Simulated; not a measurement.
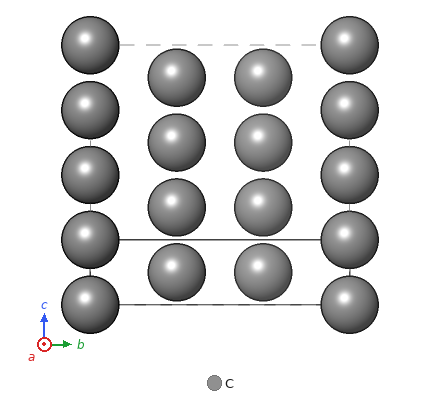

The structure, seen along [100]; the drawing may span several cells.

Structure (in its standard cell), the input geometry of an electronic-structure calculation (not necessarily at equilibrium); the starting structure was generated, so it need not be a known form of this composition:

```xyz
3
Lattice="5.9216 0.0000 0.0000 -2.9608 5.1282 0.0000 0.0000 0.0000 1.2827" Properties=species:S:1:pos:R:3 pbc="T T T"
C     0.0000    0.0000    0.0000
C     0.0000    3.4188    0.6414
C     2.9608    1.7094    0.6414
```

> What does the kinematic electron diffraction pattern along [100] look like at 200 kV (B = 1 Å²)?

The spots form a rectangular net whose two shortest vectors correspond to d = 5.13 Å and 1.28 Å, 90.0° apart. They are 0 1 0 (itself too weak to see) and 0 0 1. The pattern has symmetry 2mm. Reflections such as 0 1 0, 0 2 0, 0 4 0 are allowed by the space group alone, but for these atoms absent or too weak to see.

Strongest reflections with d > 0.80 Å, one of each family (|F|² from tabulated Gaussian fits of the electron scattering factors, times a small damping for the curvature of the Ewald sphere):

| hkl | d (Å) | I (strongest = 100) |
| --- | --- | --- |
| 0 3 0 | 1.709 | 100 |
| 0 1 1 | 1.244 | 15 |
| 0 2 1 | 1.147 | 11 |
| 0 6 0 | 0.855 | 6 |
| 0 0 1 | 1.283 | 4 |
| 0 4 1 | 0.907 | 4 |

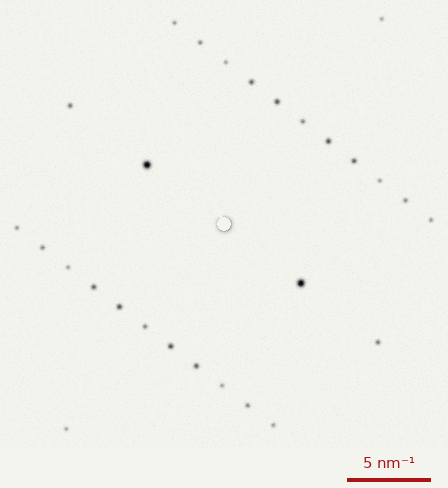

Calculated pattern, seen from the source side with [100] pointing towards the source.

Run time: the calculation behind this (3 atoms in its input) took 1.4 s (wall time) on 2 threads of Arm Neoverse V2. The host was shared, so the time is rough. The program was a development build.
